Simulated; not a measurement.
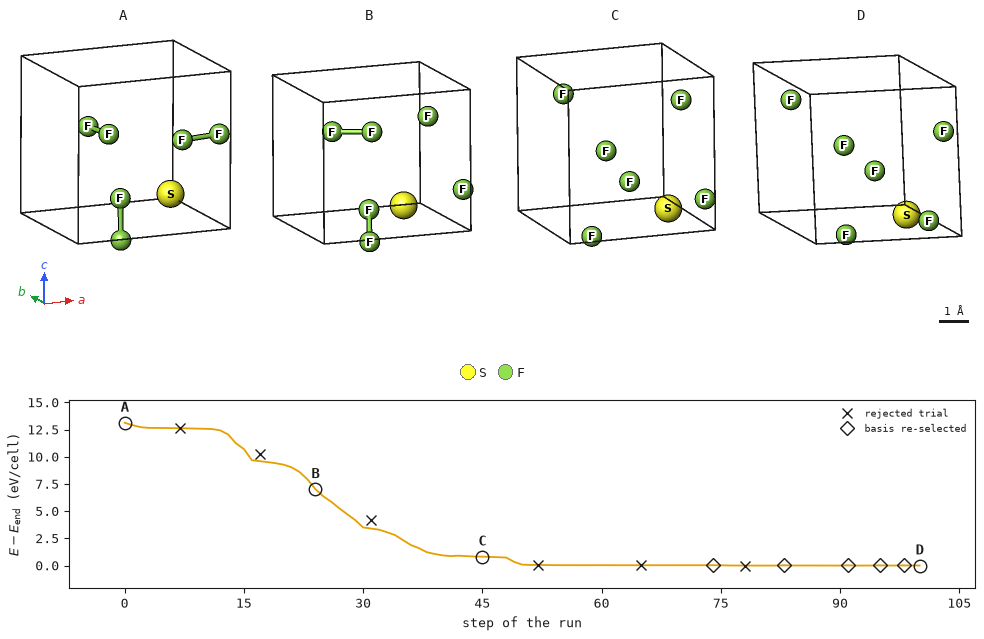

Frames of a relaxation of a crystal of SF$_{6}$ (built on the CaB6-221 type type), marked on the history of the run. Style: ball-and-stick. Shown: the cell of the calculation, slightly off an axis.

Case: shaken.

All numbers below come from an electronic-structure code, DFT, PBEsol, plane waves, PAW.

The input:
```yaml
crystal:
  lattice:
    - [5.7286439379, -0.0258924918, 0.066535958]
    - [-0.0258924918, 5.6767404297, -0.0344803557]
    - [0.066535958, -0.0344803557, 5.6879782005]
  atoms:
    - { symbol: S, position: [-0.0285612077, -0.0380131101, 0.0342460534] }
    - { symbol: F, position: [0.1191271373, 0.5083232008, 0.4898139272] }
    - { symbol: F, position: [0.4734638531, 0.5065672419, 0.8777736012] }
    - { symbol: F, position: [0.4770852826, 0.528910398, 0.1388559762] }
    - { symbol: F, position: [0.4836726645, 0.1093068874, 0.4815222168] }
    - { symbol: F, position: [0.5171989796, 0.839515384, 0.481634226] }
    - { symbol: F, position: [0.8654623171, 0.4800706435, 0.4828576414] }
kpoints:
  mp_grid: { grid: [4, 4, 4] }
hamiltonian:
  xc: pbesol
scf:
  occupations: { method: fermi_dirac, width: 0.05 }
relax:
  f_tol: 0.01
  cell: {}
  max_steps: 120
output:
  write_density: true
  write_potential: true
  elf: true
  volumetric_format: npy
```

Command:
```bash
dft run input.yaml --threads 4 --pin off --max-ram 4608MiB --backend cpu --events-out ev --progress --plain --runs-dir out
```

**What happens along the run?**

The run was cut off at its time limit before it had confirmed the relaxation, so the last structure need not be the relaxed one. The largest move relative to the cell is that of F7, 2.61 Å roughly along −c. By element the largest moves are F 2.61 Å, S 1.54 Å. Cell: a 5.729 → 5.428 Å (−5.3 %), b 5.677 → 5.172 Å (−8.9 %), c 5.688 → 5.402 Å (−5.0 %), α 90.7° → 87.8°, β 88.7° → 93.2°, γ 90.5° → 94.1°. Volume −18.4 %. Near-neighbour distances that change, for instance: S1–F2 4.471 → 1.570 Å, S1–F3 4.290 → 1.569 Å, S1–F5 4.334 → 1.680 Å, S1–F7 3.913 → 1.672 Å. New bonds form: S1–F2 (4.47 → 1.57 Å), S1–F3 (4.29 → 1.57 Å), S1–F5 (4.33 → 1.68 Å), S1–F7 (3.91 → 1.67 Å). The space group stays P1 (No. 1). Over 89 accepted moves (100 points after the start) the energy falls by 13.133 eV per cell of the calculation. The largest force component goes from 2.3 to 0.017 eV/Å. Pressure: −2.60 GPa at the start and 0.02 GPa at the end. The line search rejected the trial steps at points 7, 17, 31, 52, 65, 78 of the run, counted from 0. The SCF was repeated 5 times at an unchanged geometry on a basis and grid sized afresh for the cell, which shifted the energy by 25.9 meV per cell of the calculation at most. The run took 15 min on 4 threads of Intel(R) Xeon(R) Processor @ 2.50GHz (Skylake/Cascade Lake), with other jobs on the host, peak memory 0.56 GiB. From step 0 to 24: F7 moves most (1.96 Å), volume −19.1 %, energy −6.109 eV per cell of the calculation. From step 24 to 45: F atoms move most (1.15 Å), volume +13.7 %, energy −6.207 eV per cell of the calculation. From step 45 to 100: F7 moves most (1.31 Å), volume −11.3 %, energy −0.817 eV per cell of the calculation.

Limits of the set-up: layers or molecules are held without a dispersion correction, so any spacing between them is unreliable.
